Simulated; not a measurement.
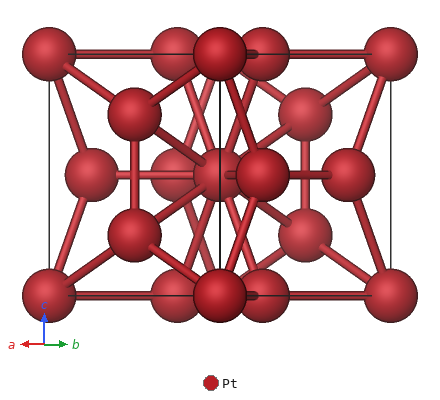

The structure, seen along [110]; the drawing may span several cells.

Given this structure, the input geometry of an electronic-structure calculation (not necessarily at equilibrium); the starting structure was generated, so it need not be a known form of this composition, written in its standard cell:

```yaml
crystal:
  lattice:
    - [5.08828, 0.00000, 0.00000]
    - [0.00000, 5.08828, 0.00000]
    - [0.00000, 0.00000, 5.08828]
  atoms:
    - { symbol: Pt, position: [0.00000, 0.00000, 0.00000] }
    - { symbol: Pt, position: [0.50000, 0.50000, 0.50000] }
    - { symbol: Pt, position: [0.25000, 0.00000, 0.50000] }
    - { symbol: Pt, position: [0.75000, 0.00000, 0.50000] }
    - { symbol: Pt, position: [0.50000, 0.25000, 0.00000] }
    - { symbol: Pt, position: [0.50000, 0.75000, 0.00000] }
    - { symbol: Pt, position: [0.00000, 0.50000, 0.25000] }
    - { symbol: Pt, position: [0.00000, 0.50000, 0.75000] }
```

### Predict the [110] zone-axis pattern (200 kV, kinematic, B = 0.3 Å²).

The spots form a rectangular net whose two shortest vectors correspond to d = 3.60 Å and 2.54 Å, 90.0° apart. They are 1 -1 0 (itself too weak to see) and 0 0 2. The pattern has symmetry 2mm. A glide plane extinguishes reflections such as 1 -1 -1, 1 -1 1, 2 -2 -1; a screw axis and a glide plane both extinguish reflections such as 0 0 1, 0 0 3, 0 0 5; reflections such as 1 -1 0, 2 -2 0, 3 -3 0 are allowed by the space group alone, but for these atoms absent or too weak to see.

Strongest reflections with d > 0.86 Å, one of each family (|F|² from tabulated Gaussian fits of the electron scattering factors, times a small damping for the curvature of the Ewald sphere):

| hkl | d (Å) | I (strongest = 100) |
| --- | --- | --- |
| 0 0 4 | 1.272 | 100 |
| 0 0 2 | 2.544 | 85 |
| 1 -1 2 | 2.077 | 64 |
| 4 -4 0 | 0.899 | 41 |
| 2 -2 2 | 1.469 | 34 |
| 3 -3 2 | 1.085 | 17 |

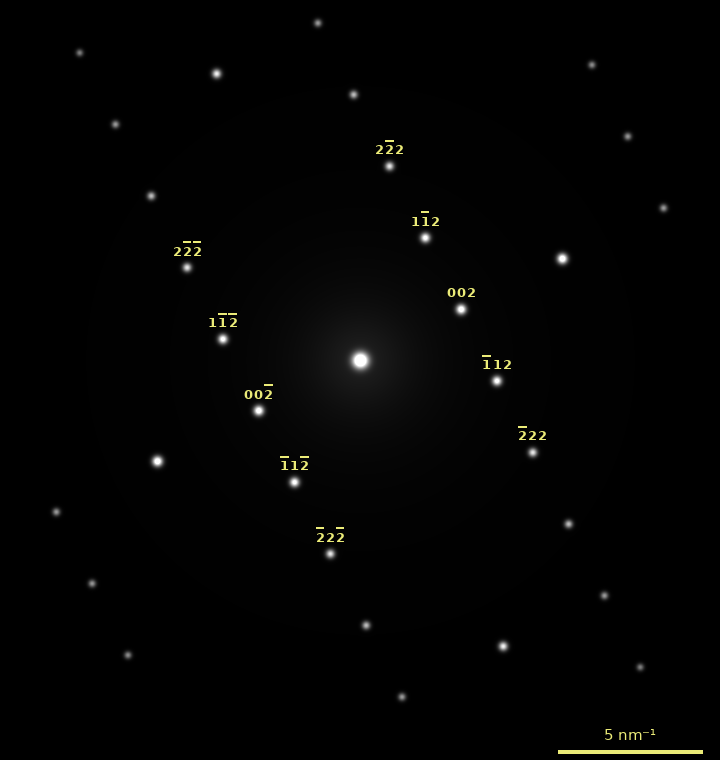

Calculated pattern, seen from the source side with [110] pointing towards the source.

The run behind this (8 atoms in its input) needed 2.5 s on 4 threads of Arm Neoverse V1, with a peak memory of 0.57 GiB. The command was `dft run input.yaml --threads 4 --pin off --max-ram 8192MiB --backend cpu --events-out ev --progress --plain --runs-dir out`. The host was shared, so the time is rough. The program was a development build.
